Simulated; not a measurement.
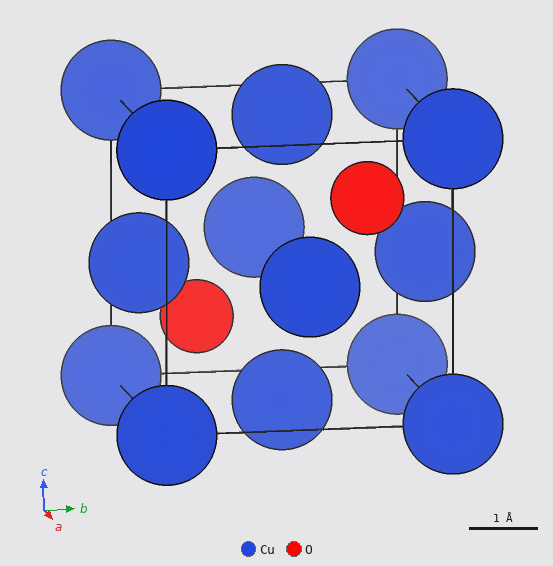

Crystal structure, spheres-only style, seen slightly off an axis. Atoms at the boundary of the simulation cell (the box) are drawn once for each face, edge or corner they touch.

The input:
```yaml
crystal:
  lattice:
    - [3.0423277033, 1.7564887185, 2.4772889425]
    - [-3.0423277033, 1.7564887185, 2.4772889425]
    - [0.0, -3.512977437, 2.4772889425]
  atoms:
    - { symbol: Cu, position: [0.5, 0.5, 0.0] }
    - { symbol: Cu, position: [0.5, 0.0, 0.5] }
    - { symbol: Cu, position: [0.0, 0.5, 0.5] }
    - { symbol: Cu, position: [0.0, 0.0, 0.0] }
    - { symbol: O, position: [0.2504117218, 0.2504117218, 0.2504117218] }
    - { symbol: O, position: [0.7495882782, 0.7495882782, 0.7495882782] }
basis:
  ecutwfc: 420
kpoints:
  mp_grid: { grid: [12, 12, 12] }
  band_path:
    path:
      - [[0.0, 0.0, 0.0], [0.5, 0.0, 0.0], [0.5, -0.5, 0.5], [0.4981879, -0.5018121, 0.4981879]]
      - [[0.4981879, 0.4981879, 0.4981879], [0.0, 0.0, 0.0], [0.5, -0.5, 0.0]]
    npoints: 14
hamiltonian:
  xc: pbe
  hubbard: { sites: [{ species: Cu, l: d, u_eff: 4.0 }] }
scf:
  occupations: { method: gaussian, width: 0.02 }
  n_extra_bands: 15
output:
  forces: true
  stress: true
  eigenvalues: true
  populations: true
  dos: { projected: true, de: 0.02, nscf_kmesh: { grid: [18, 18, 18] } }
  bader: true
  write_density: true
  write_potential: true
  elf: true
  volumetric_format: npy
```
Run as:
```sh
dft run input.yaml --threads 1 --pin off --max-ram 2560MiB --backend cpu --events-out ev --progress --plain --runs-dir out
```

Electronic-structure method: DFT PBE+U, scalar-relativistic, plane waves, PAW. Parameters: a cutoff energy of 420 eV, Brillouin-zone sampling on a 12×12×12 mesh, Gaussian smearing of 0.02 eV, U_eff = 4.00 eV on Cu d, no spin polarisation.

Question: How are the electrons shared out in a Bader analysis?

Answer: Cu +0.53 e; O -1.06 e.

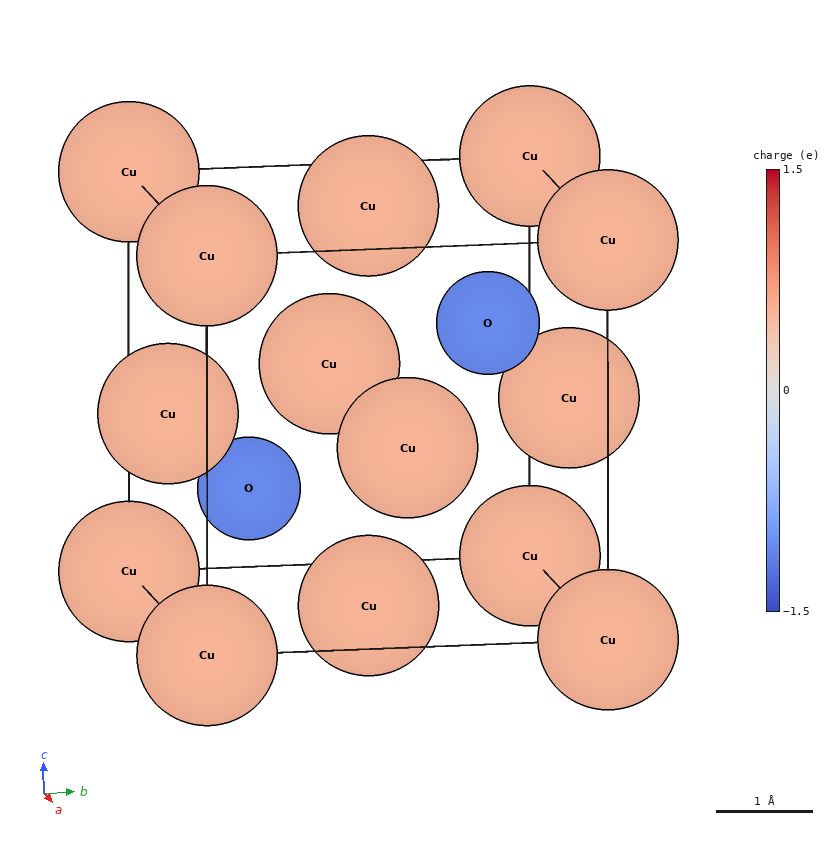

The atoms coloured by those charges.

Starting structure: a structure based on an entry of the Crystallography Open Database. Earlier steps of the study may have refined or changed the cell and positions. A calculation with the program used it as input.

Time and hardware: the PBE+U single point behind this (6 atoms in its input) took 4.7 min of wall time on one thread of Arm Neoverse V1, with a peak memory of 2.4 GiB. The host was shared, and the program was a development build.
